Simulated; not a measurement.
# Band-structure calculation, with input and output: Ni

Ni (Fd-3m, 2 atoms in the cell), computed with DFT, PBE, PAW with the program's default frozen-core files, scalar-relativistic, spin-polarised.

It belongs to a series of runs on one base structure; here: volume scaled by 1, PAW files. Figures and captions count atoms from 1; the log counts them from 0 in places.

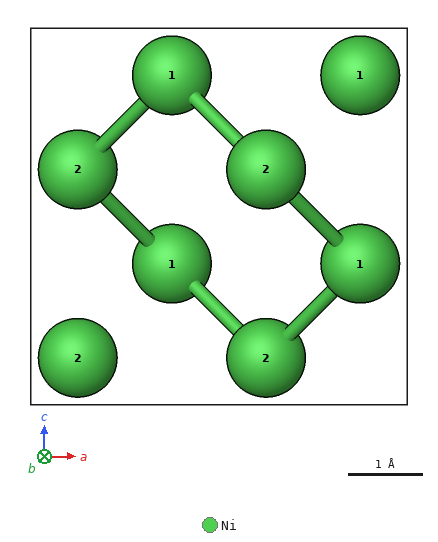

**Figure 1.** The structure as given in the input (ball-and-stick view of the cell 4 times as large as that of the calculation, set on its symmetry axes, along the b axis; atoms are numbered from 1 in the order of the input). Near neighbours in the crystal (not all of them lie inside the picture): Ni has 4 Ni at 2.21 Å.

Summary

- outcome: converged
- space group (tolerance 0.01 Å): Fd-3m (227)
- electrons treated: 36
- free energy: −11677.0918 eV
- Fermi energy: 10.390 eV
- net moment of the cell: 1.59 μB
- integrated absolute moment: 1.77 μB
- pressure: −0.01 GPa
- electronic character: metal
- largest force (length of the vector): under 0.001 eV/Å
- hardware: 1 thread of Intel Xeon (Granite Rapids), 192 GiB of memory available, shared host
- wall time: 9.2 s
- peak memory: 0.48 GiB

Input file
```yaml
crystal:
  lattice:
    - [0.0, 2.5526202732, 2.5526202732]
    - [2.5526202732, 0.0, 2.5526202732]
    - [2.5526202732, 2.5526202732, 0.0]
  atoms:
    - { symbol: Ni, position: [-0.125, -0.125, -0.125], spin: 1.0 }
    - { symbol: Ni, position: [0.125, 0.125, 0.125], spin: 1.0 }
magnetization:
  spin_polarized: true
kpoints:
  mp_grid: { grid: [14, 14, 14] }
  band_path:
    path:
      - [0.0, 0.0, 0.0]
      - [0.5, 0.0, 0.5]
      - [0.625, 0.25, 0.625]
      - [0.375, 0.375, 0.75]
      - [0.0, 0.0, 0.0]
      - [0.5, 0.5, 0.5]
      - [0.5, 0.25, 0.75]
      - [0.5, 0.0, 0.5]
    npoints: 8
scf:
  occupations: { method: fermi_dirac, width: 0.1 }
hamiltonian:
  xc: pbe
  pseudopotentials: { kind: paw }
output:
  forces: true
  stress: true
  eigenvalues: true
  populations: true
  dos: { projected: true, de: 0.2, e_range: [-14, 8] }
  write_density: true
  write_potential: true
  elf: true
  volumetric_format: npy
```

Command:
```bash
dft run input.yaml --threads 1 --pin off --max-ram 3072MiB --backend cpu --events-out ev --progress --plain --runs-dir out
```

Output
```
Engine: dft, x86_64-unknown-linux-gnu
Pseudopotentials: kind: paw
Pseudopotential: Ni, paw, valence charge 18, recommended cutoff 420 eV (normal), Ni.paw
Functional definition: PBE
  parameter kappa = 0.804
  parameter beta = 0.06672455060314922
  exchange = pbe_x(kappa = kappa, mu = beta*pi^2/3)
  correlation = pbe_c(beta = beta)
Crystal: 2 atoms, lattice volume = 33.265 Å³
Basis set: ecut = 420 eV, 645 PW (Γ), exchange–correlation on 50×50×50 points (8 copies of the dense FFT grid, shifted against one another)
Bands: 23, of which v1, the nominal top of the filled ones, is band 18 counted from 1 (17 counted from 0)
Symmetry: 48 space group operations
Space group: Fd-3m (ITA 227), of the structure as read, at distance tolerance 3.2e-5 Å
Magnetic group: BNS 227.128 (UNI 1630), of the structure as read, at distance tolerance 3.2e-5 Å
k-points: 104 of 2744
Non-local potential: Ni, projectors of the file, l = 0: 3, l = 1: 2, l = 2: 3, l = 3: 1
PAW form: soft (Blöchl's): semilocal exchange-correlation on the pseudo side does not see the compensation charge
PAW one-centre angular grid: Ni, 590 points (default); XC on 64 Gauss nodes
Initial density: superposition of atomic densities (chi_scale 0.1, normalization cell)
Starting moments: Σ|m| = 2 μB on 2 of 2 sites
Initial wavefunctions: pseudopotential atomic-orbital guess
Functional: x = pbe(κ = 0.804, μ = 0.2195149727645171), c = pbe(β = 0.06672455060314922)
iter 1 solved again at ethr=4.37e-4 eV; its pass at ethr=3.10e-3 eV (dr2=1.57e-1 eV) is discarded
SCF iter   1: F=—  HF=-11674.786611 eV  |F-HF|=—  |Δ(HF+E_count)|=         —  Δρ=2.57e-2 (↑1.95e-2 ↓2.57e-2)  dr2=1.60e-1  dr2_m=1.02e-1  M=1.952 μB ∫|m|=2.058 μB  β_m=0.30  ethr=4.37e-4  ⟨swp⟩=1.0  Hψ=24729  notcnv=0
Mixer restart at iter 1: flushing history
preconditioner: auto → Kerker (q_TF=auto, 2.764 Å⁻¹)  [metal: Δε(μ)=0.006 eV  Ē_g=6.925 eV  σ=0.100 eV  W_gap=0.02  n_scr=14 (ndim 8)  ℏωp=28.8 eV  f_vac=0.001  D(μ)=3.03/eV (n_scr^D=26)]
spin=Collinear: Kerker preconditioning applied to the charge; magnetization (m = ρ↑ − ρ↓) channel mixes plain (no charge-response kernel on spin).
SCF iter   2: F=—  HF=-11675.451810 eV  |F-HF|=—  |Δ(HF+E_count)|=   6.65e-1  Δρ=2.04e-2 (↑2.04e-2 ↓1.51e-2)  dr2=3.15e-1  dr2_m=1.38e-2  M=1.814 μB ∫|m|=1.943 μB  β_m=0.47  ethr=4.37e-4  ⟨swp⟩=1.5  Hψ=4996  notcnv=0
SCF iter   3: F=—  HF=-11676.409788 eV  |F-HF|=—  |Δ(HF+E_count)|=   9.58e-1  Δρ=1.74e-2 (↑1.15e-2 ↓1.74e-2)  dr2=2.83e-1  dr2_m=5.68e-3  M=1.709 μB ∫|m|=1.862 μB  β_m=0.53  ethr=4.37e-4  ⟨swp⟩=2.3  Hψ=7856  notcnv=0
SCF iter   4: F=—  HF=-11676.957005 eV  |F-HF|=—  |Δ(HF+E_count)|=   5.47e-1  Δρ=2.13e-2 (↑1.21e-2 ↓2.13e-2)  dr2=3.27e-1  dr2_m=7.93e-3  M=1.609 μB ∫|m|=1.772 μB  β_m=0.39  ethr=4.37e-4  ⟨swp⟩=2.0  Hψ=6728  notcnv=0
SCF iter   5: F=—  HF=-11677.069170 eV  |F-HF|=—  |Δ(HF+E_count)|=   1.12e-1  Δρ=6.61e-3 (↑3.92e-3 ↓6.61e-3)  dr2=2.63e-2  dr2_m=1.04e-3  M=1.621 μB ∫|m|=1.789 μB  β_m=0.84  ethr=4.37e-4  ⟨swp⟩=2.7  Hψ=8327  notcnv=0
SCF iter   6: F=—  HF=-11677.091447 eV  |F-HF|=—  |Δ(HF+E_count)|=   2.23e-2  Δρ=2.34e-3 (↑2.34e-3 ↓1.43e-3)  dr2=4.12e-3  dr2_m=6.28e-4  M=1.585 μB ∫|m|=1.766 μB  β_m=0.85  ethr=7.31e-5  ⟨swp⟩=2.5  Hψ=8414  notcnv=0
SCF iter   7: F=—  HF=-11677.090634 eV  |F-HF|=—  |Δ(HF+E_count)|=   8.13e-4  Δρ=2.43e-3 (↑6.17e-4 ↓2.43e-3)  dr2=1.18e-3  dr2_m=4.96e-4  M=1.582 μB ∫|m|=1.767 μB  β_m=0.92  ethr=1.14e-5  ⟨swp⟩=2.0  Hψ=6917  notcnv=0
SCF iter   8: F=—  HF=-11677.091777 eV  |F-HF|=—  |Δ(HF+E_count)|=   1.14e-3  Δρ=4.20e-4 (↑1.12e-4 ↓4.20e-4)  dr2=3.73e-5  dr2_m=1.61e-5  M=1.586 μB ∫|m|=1.771 μB  β_m=0.96  ethr=3.26e-6  ⟨swp⟩=2.0  Hψ=6917  notcnv=0
SCF iter   9: F=—  HF=-11677.091808 eV  |F-HF|=—  |Δ(HF+E_count)|=   3.15e-5  Δρ=2.66e-5 (↑2.04e-5 ↓2.66e-5)  dr2=5.67e-7  dr2_m=9.42e-9  M=1.587 μB ∫|m|=1.772 μB  β_m=0.98  ethr=1.04e-7  ⟨swp⟩=2.0  Hψ=6932  notcnv=0
SCF iter  10: F=—  HF=-11677.091809 eV  |F-HF|=—  |Δ(HF+E_count)|=   6.48e-7  Δρ=2.68e-5 (↑8.39e-6 ↓2.68e-5)  dr2=2.47e-7  dr2_m=2.95e-8  M=1.587 μB ∫|m|=1.772 μB  β_m=0.99  ethr=1.57e-9  ⟨swp⟩=2.0  Hψ=7653  notcnv=0
SCF iter  11: F=—  HF=-11677.091809 eV  |F-HF|=—  |Δ(HF+E_count)|=   1.18e-8  Δρ=2.00e-6 (↑9.29e-7 ↓2.00e-6)  dr2=1.66e-9  dr2_m=1.22e-10  M=1.587 μB ∫|m|=1.772 μB  β_m=1.00  ethr=6.86e-10  ⟨swp⟩=2.0  Hψ=6849  notcnv=0
SCF iter  12: F=-11677.091809 eV  HF=-11677.091809 eV  |F-HF|=2.73e-11  |Δ(HF+E_count)|=  9.64e-11  Δρ=3.90e-7 (↑1.22e-7 ↓3.90e-7)  dr2=5.51e-11  dr2_m=6.42e-12  M=1.587 μB ∫|m|=1.772 μB  ethr=4.62e-12  ⟨swp⟩=4.6  Hψ=25571  notcnv=0
SCF 1 converged in 12 iterations: F = -11677.091809 eV  dr2 = 5.51e-11
  greatest PAW one-centre occupation: 1.001 electrons in one spin orbital (limit 2), on the Ni atom at site 1 (counted from 0), in its partial waves of l = 1
```

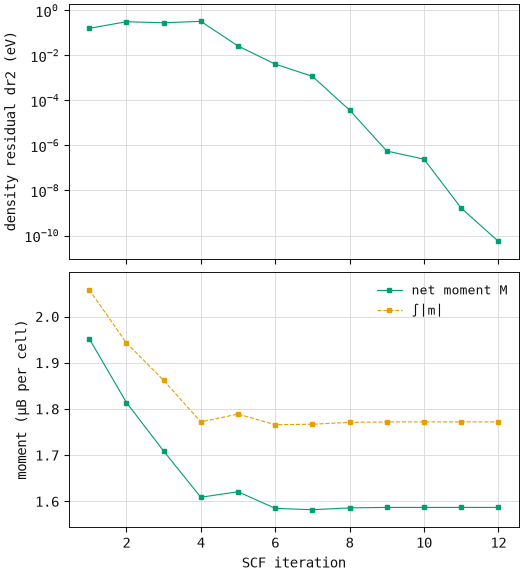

**Figure 2.** Convergence of the self-consistent field: density residual dr2 and magnetic moment against the SCF iteration. The residual falls almost steadily, with no more than small rises. The net moment goes from 2.0 to 1.6 μB per cell.

```
the search or the solves at the SCF's close seem to have found levels that the self-consistency loop had missed (the run counts 1). By its estimate they hold under 1e-12 electrons; where the run keeps them, the occupations were computed again with them
NSCF: frozen V_eff on 57 k-points
SCF converged after 12 iterations
Magnetization: 1.5870 μB (18.7935 up, 17.2065 down)
Absolute magnetization: 1.7732 μB (∫|ρ↑−ρ↓|, with the PAW one-centre terms)
Spin contamination: 0.0222 ħ² per cell (⟨S²⟩ above its minimum at these occupations)
Per-site moments (μB) at R_I (Å): [(0.8290293470824212, 0.9118865261576292), (0.8290293470824212, 0.9118865261576292)]
Free energy (F): -11677.091809 eV
Harris-Foulkes:  -11677.091809 eV  (|F-HF|=2.73e-11)
Internal energy: -11676.981457 eV  (E = F + TS)
E sigma→0 (E₀):  -11677.036633 eV
Entropy (-TS):   -0.110352 eV (-55.176 meV/atom)
Fermi energy:    10.389807 eV
--- Per-component energies (eV) ---
  E_band       = -845.881880
  E_kinetic    = 562.654077
  E_local      = -8915.565546  (includes V_loc(G=0)·N_el)
  E_nonlocal   = 1277.972924
  E_hartree    = 3751.633379
  E_xc         = -165.918490
  E_vxc        = -213.627254  (∫ρ·V_xc dr)
  E_paw        = -3264.969093  (= ΣΔE_a)
  E_vpaw       = -1060.583049  (= ΣTr[D̂ρ^β])
  E_aug_tail   = 0.001114  (compensation charges beyond the density's cutoff)
  E_ewald      = -4922.789822
  E_smearing   = -0.110352  (= −TS)
  E_closure    = -0.000000  (closes the sum)
  Σ components = -11677.091809   (vs F -11677.091809, Δ=0.00e0)
--- Forces (eV/Å), atoms counted from 1 ---
  atom   1  Ni    -0.00000000    -0.00000000     0.00000000
  atom   2  Ni    -0.00000000     0.00000000    -0.00000000
  max |Σ_I F_I| component: 4.63e-17 eV/Å
--- Stress (GPa, compression-positive) ---
       -0.006409       0.000000       0.000000
       -0.000000      -0.006409       0.000000
        0.000000      -0.000000      -0.006409
  P = ⅓ Tr σ = -0.0064 GPa (-0.064 kbar)
--- Band table (eV; the first three rows and the last of 208) ---
  k-point 0 ↑: bands = ["-93.4087", "-93.3120", "-53.8547", "-53.8547", "-53.8547", "-53.6521", "-53.6521", "-53.6521", "3.7994", "7.2349", "7.2349", "7.2600", "7.2600", "7.2600", "8.6773", "8.6773", "8.6773", "9.6227", "9.6227", "21.9313", "21.9313", "21.9313", "22.4960"]
  k-point 1 ↑: bands = ["-93.4077", "-93.3129", "-53.8558", "-53.8558", "-53.8542", "-53.6528", "-53.6511", "-53.6511", "3.8901", "7.1546", "7.1546", "7.2633", "7.3580", "7.3580", "8.6507", "8.6737", "8.6737", "9.6224", "9.6224", "20.2060", "21.3267", "21.3267", "23.1670"]
  k-point 2 ↑: bands = ["-93.4051", "-93.3156", "-53.8586", "-53.8586", "-53.8528", "-53.6546", "-53.6483", "-53.6483", "4.1584", "7.0930", "7.0930", "7.2755", "7.4640", "7.4640", "8.5763", "8.6715", "8.6715", "9.6192", "9.6192", "18.1307", "20.6038", "20.6038", "23.2128"]
  k-point 103 ↓: bands = ["-92.3291", "-92.3291", "-52.8959", "-52.8959", "-52.7511", "-52.7511", "-52.6054", "-52.6054", "7.4683", "7.4683", "8.1091", "8.1091", "8.6870", "8.6870", "9.0535", "9.0535", "10.6973", "10.6973", "12.1124", "12.1124", "13.2378", "13.2378", "23.4186"]
--- Löwdin populations: 2 sites ---
  site symbol       q [e]    m [muB]
     0     Ni     17.8158     0.8201
     1     Ni     17.8158     0.8201
  spilling = 0.010236 (of n_electrons = 36.000000)
```

File rho_z.tsv
```
# z_ang	rho[e/angstrom^3]	rho_spin[e/angstrom^3]
# format = dft-planar-average/11
# lattice	0.000000000	2.552620273	2.552620273
# lattice	2.552620273	0.000000000	2.552620273
# lattice	2.552620273	2.552620273	0.000000000
# sites	2
# site	28	-0.638155068	-0.638155068	-0.638155068
# site	28	0.638155068	0.638155068	0.638155068
0.000000	1.705633e0	7.228199e-2
0.144398	1.859076e0	8.257589e-2
0.288796	2.174662e0	1.042864e-1
0.433194	2.328488e0	1.164920e-1
0.577592	2.100821e0	1.051676e-1
0.721990	1.575548e0	7.637624e-2
0.866388	1.014712e0	4.630320e-2
1.010786	6.006427e-1	2.450860e-2
1.155184	3.561984e-1	1.116635e-2
1.299582	2.285718e-1	3.262029e-3
1.443980	1.671490e-1	-1.335414e-3
1.588378	1.398976e-1	-3.770882e-3
1.732776	1.291135e-1	-4.835346e-3
1.877174	1.291135e-1	-4.835346e-3
2.021572	1.398976e-1	-3.770882e-3
2.165970	1.671490e-1	-1.335414e-3
2.310368	2.285718e-1	3.262029e-3
2.454766	3.561984e-1	1.116635e-2
2.599164	6.006427e-1	2.450860e-2
2.743562	1.014712e0	4.630320e-2
2.887960	1.575548e0	7.637624e-2
3.032358	2.100821e0	1.051676e-1
3.176756	2.328488e0	1.164920e-1
3.321154	2.174662e0	1.042864e-1
3.465552	1.859076e0	8.257589e-2
```

File v_z.tsv
```
# z_ang	v_es[eV]	v_tot_up[eV]	v_tot_dn[eV]
# format = dft-planar-average/11
# xc	pbe
# density_cutoff_ev	1680
# datasets	Ni=:simpson_from_first_knot:soft
# lattice	0.000000000	2.552620273	2.552620273
# lattice	2.552620273	0.000000000	2.552620273
# lattice	2.552620273	2.552620273	0.000000000
# sites	2
# site	28	-0.638155068	-0.638155068	-0.638155068
# site	28	0.638155068	0.638155068	0.638155068
0.000000	-3.272584e0	-1.607333e1	-1.611347e1
0.144398	-2.958379e0	-1.568336e1	-1.571577e1
0.288796	-2.073903e0	-1.456139e1	-1.457315e1
0.433194	-7.783043e-1	-1.287224e1	-1.286198e1
0.577592	7.526704e-1	-1.082871e1	-1.080074e1
0.721990	2.413110e0	-8.582679e0	-8.536220e0
0.866388	4.280900e0	-6.101990e0	-6.040295e0
1.010786	6.383923e0	-3.378893e0	-3.312059e0
1.155184	8.543328e0	-6.055466e-1	-5.535334e-1
1.299582	1.049959e1	1.917389e0	1.924546e0
1.443980	1.199915e1	3.878973e0	3.810439e0
1.588378	1.288894e1	5.061708e0	4.882909e0
1.732776	1.324595e1	5.533580e0	5.253150e0
1.877174	1.324595e1	5.533580e0	5.253150e0
2.021572	1.288894e1	5.061708e0	4.882909e0
2.165970	1.199915e1	3.878973e0	3.810439e0
2.310368	1.049959e1	1.917389e0	1.924546e0
2.454766	8.543328e0	-6.055466e-1	-5.535334e-1
2.599164	6.383923e0	-3.378893e0	-3.312059e0
2.743562	4.280900e0	-6.101990e0	-6.040295e0
2.887960	2.413110e0	-8.582679e0	-8.536220e0
3.032358	7.526704e-1	-1.082871e1	-1.080074e1
3.176756	-7.783043e-1	-1.287224e1	-1.286198e1
3.321154	-2.073903e0	-1.456139e1	-1.457315e1
3.465552	-2.958379e0	-1.568336e1	-1.571577e1
```

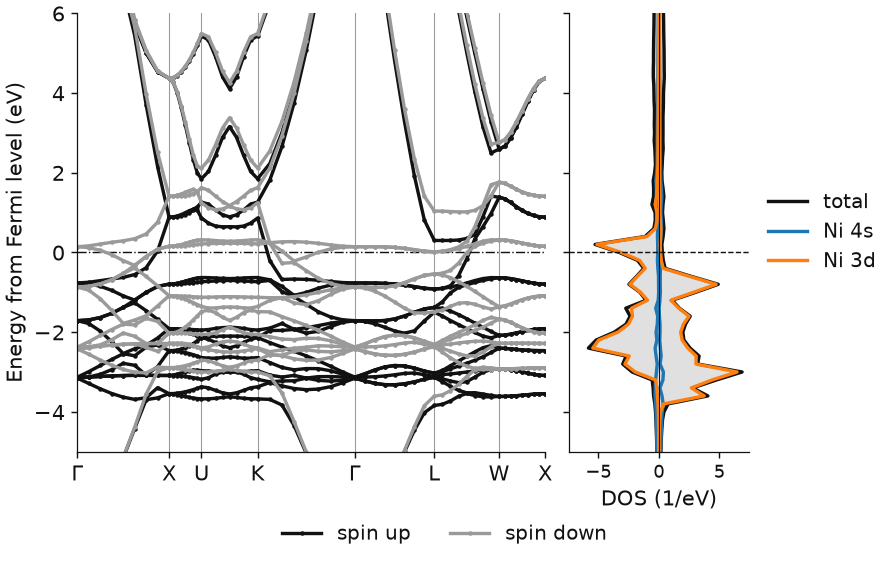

**Figure 3.** Band structure along Γ–X–U–K–Γ–L–W–X and density of states (projected on Löwdin-orthogonalised atomic shells), with energies from the Fermi level. Bands cross the Fermi level: a metal at this level of theory.

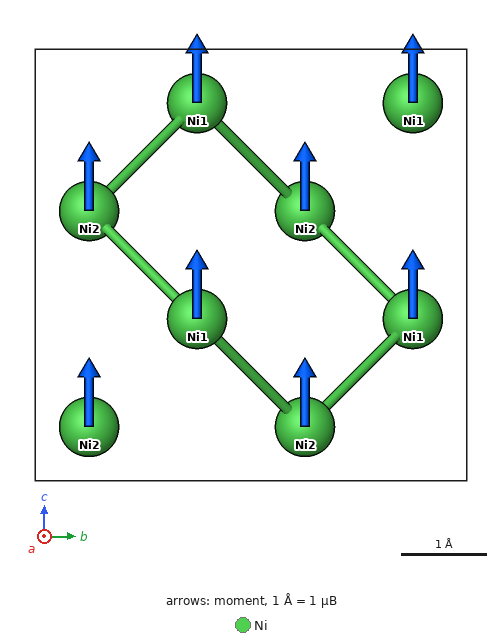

**Figure 4.** Magnetic moments of the sites as blue arrows (ball-and-stick view of the cell 4 times as large as that of the calculation, set on its symmetry axes, along the a axis; atoms are numbered from 1 in the order of the input); small moments hardly show. The run is collinear, so the axis drawn is arbitrary. Site moments: Ni1, Ni2 (0.83 μB). They are counted near the atoms and needn't add up to the moment of the cell.

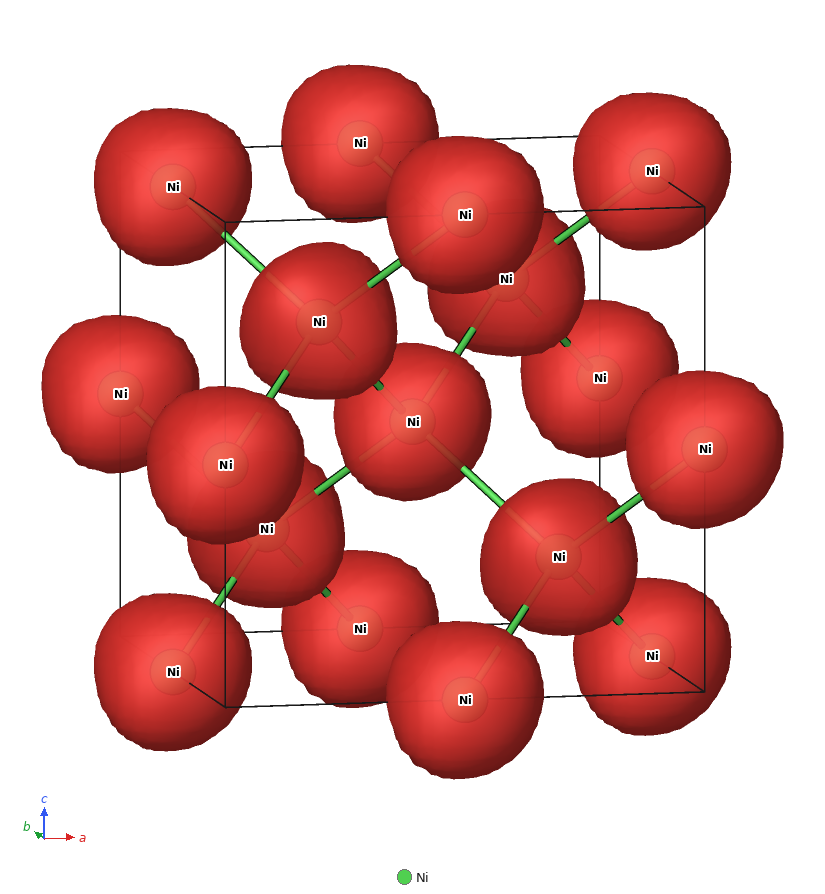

**Figure 5.** Isosurfaces of the spin density (up minus down) at +0.04 (red) and −0.04 e/Å³ (blue), seen slightly off an axis. Sticks mark near contacts. The outline is the cell set on symmetry axes. The cell of the calculation (2 atoms) carries 1.6 μB net. Only one sign reaches the isovalue. The fields are those of the smooth PAW valence density.

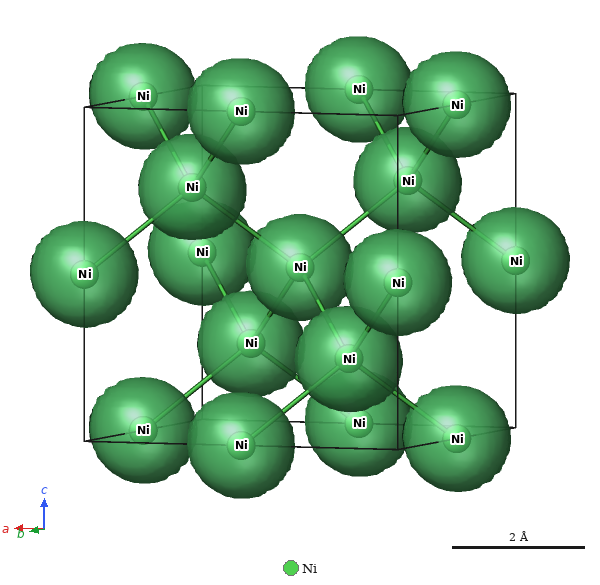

**Figure 6.** Isosurface of the valence pseudo-density at 1 e/Å³ (green), seen at an oblique angle. Sticks mark near contacts. The outline is the cell set on symmetry axes. At this value the density breaks into separate islands; it holds about 80 % of the electrons treated as valence (semicore included). It is pinched off along the Ni–Ni (2.21 Å) contacts. On the grid the lowest density along these lines, outside the cores, is 0.53 e/Å³ (Ni–Ni, 2.21 Å).

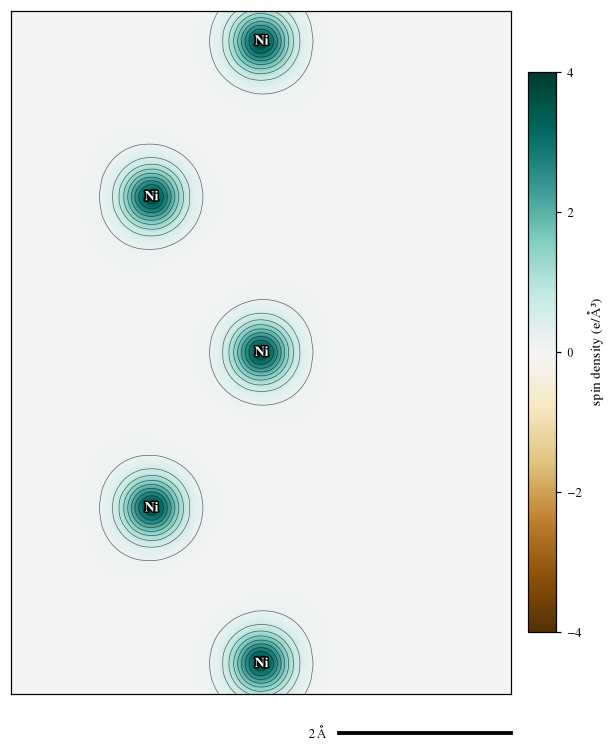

**Figure 7.** Spin density on the (110) plane of the conventional cell. Atoms in the plane: Ni. The cell of the calculation (2 atoms) carries 1.6 μB net.
